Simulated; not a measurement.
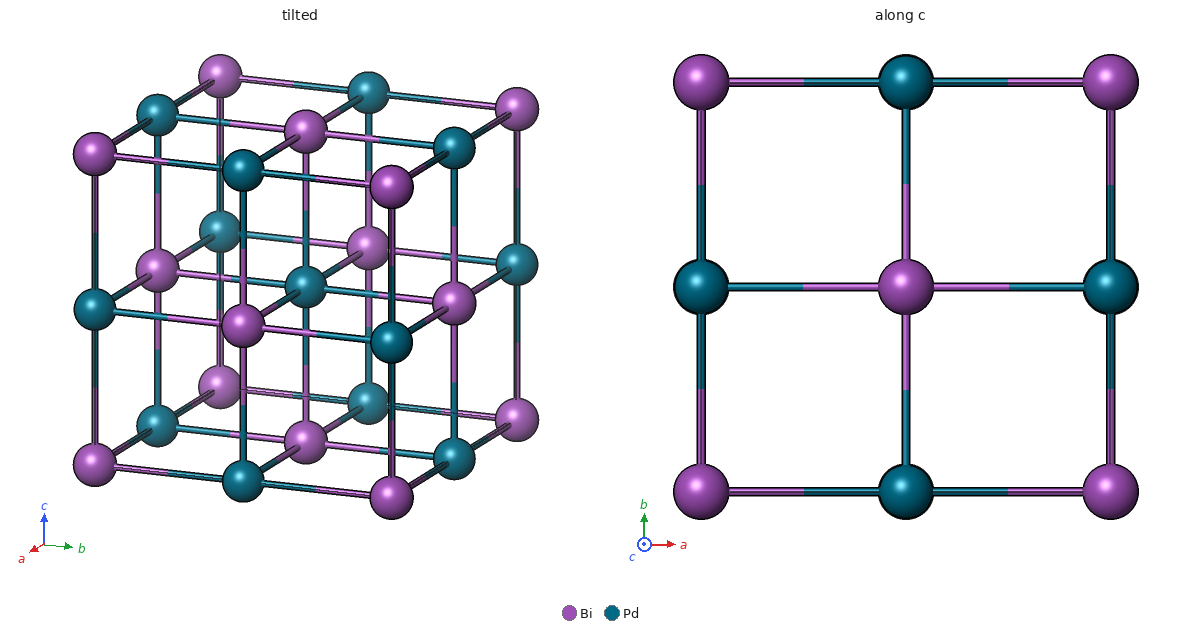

The image is a ball-and-stick drawing of a crystal, viewed slightly off an axis and along the c axis. The wireframe shows the conventional unit cell. Cell: a = 5.73 Å, b = 5.73 Å, c = 5.73 Å, α = 90.00°, β = 90.00°, γ = 90.00°.

It goes back to a structure type filled with these elements by a generator (whether the compound takes this form wasn't checked). Earlier steps of the study may have refined or changed the cell and positions. A calculation with the program used it as input.

Question: Summary of the structure:

Answer: The stoichiometry is BiPd. Its lattice is face-centred cubic, its space group Fm-3m (No. 225). Its structure type: rock salt (NaCl type). The cell comprises 4 formula units: 4 Bi, 4 Pd. Each Bi atom is coordinated by six Pd in an octahedral arrangement at about 2.9 Å. Pd is coordinated by six Bi in an octahedral arrangement at about 2.9 Å. The bonds build a three-dimensional framework.

Theory: DFT PBE, scalar-relativistic, plane waves, PAW. Numerical settings: a cutoff energy of 420 eV, k-points about 0.12 Å⁻¹ apart, Gaussian smearing of 0.1 eV, no spin polarisation.

Question: Is it conducting or gapped at this level?

Answer: A metal: bands cross the Fermi level.

Question: What are the atomic charges by Bader's partition?

Answer: Bi +0.47 e; Pd -0.47 e.

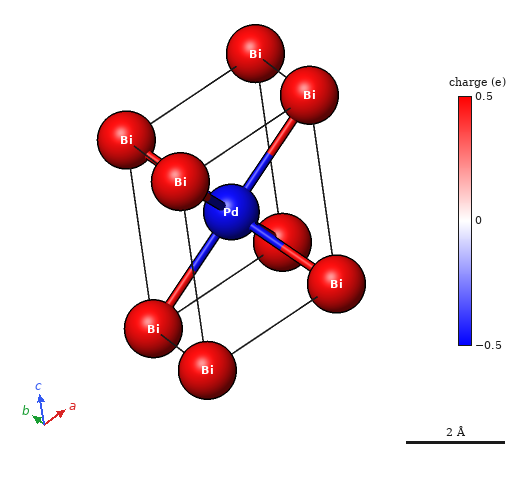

The atoms coloured by those charges. The run's cell of 2 atoms is drawn, so axes and origin can differ from the first picture.

Question: Does this geometry sit at a stationary point of the energy?

Answer: Yes. All forces vanish to within 0.01 eV/Å. The pressure is 0.0 GPa, close to zero.

The PBE single point behind this (2 atoms in its input) took 23 s on one thread of Arm Neoverse V2, with a peak memory of 0.44 GiB. Launch command: `dft run input.yaml --threads 1 --pin off --max-ram 2048MiB --backend cpu --events-out ev --progress --plain --runs-dir out`. The host was shared, so the time is rough. The program was a development build.
